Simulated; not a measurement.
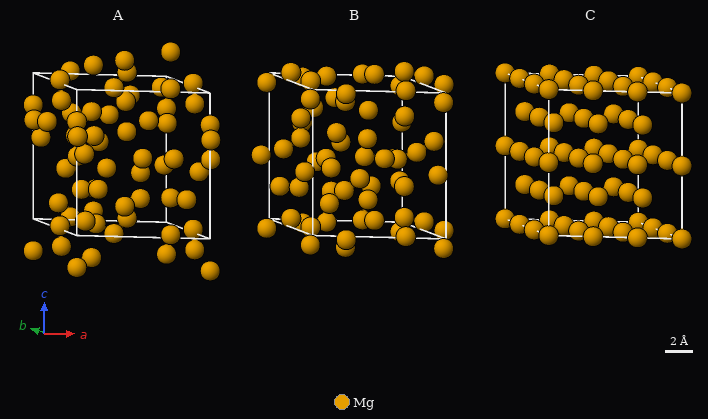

A Born-Oppenheimer molecular dynamics run of a 36-atom cell of Mg, 900 fs long. The cell was cut from the hcp crystal. 3 frames in shuffled order; frame C is the first. A spheres-only model of the simulation cell, seen slightly off an axis. Atoms are followed out of the cell.

Theory: DFT PBEsol, scalar-relativistic, plane waves, PAW. Settings: plane-wave cutoff 420 eV; k-point mesh 1 × 1 × 1; Fermi-Dirac smearing 0.16 eV; low-accuracy preset; volume 1.15 times that of the reference cell; Nosé-Hoover thermostat (NVT); set temperature 1800 K; time step 3 fs; thermostat time 100.0 fs.

Q: Put the frames in order of time.

A: C, B, A, at 0 fs, 537 fs, 900 fs; the root-mean-square distance from the start grows as 0.00, 1.10, 2.19 Å. Root-mean-square distances from the starting positions over the second half, with the common drift of all atoms taken out: Mg 1.54 Å. That is a large part of the typical shortest distance between atoms in the first frame, about 3.4 Å and still growing: the atoms leave their places as in a liquid, so the crystal loses its order.

Limits of the set-up: the k-point mesh may be coarse for a cell with partly filled bands; the program's low-accuracy preset was used.

Cost: 7.1 min on 4 threads of Intel(R) Xeon(R) 6975P-C (Granite Rapids), on a shared host, peak memory 1.1 GiB.
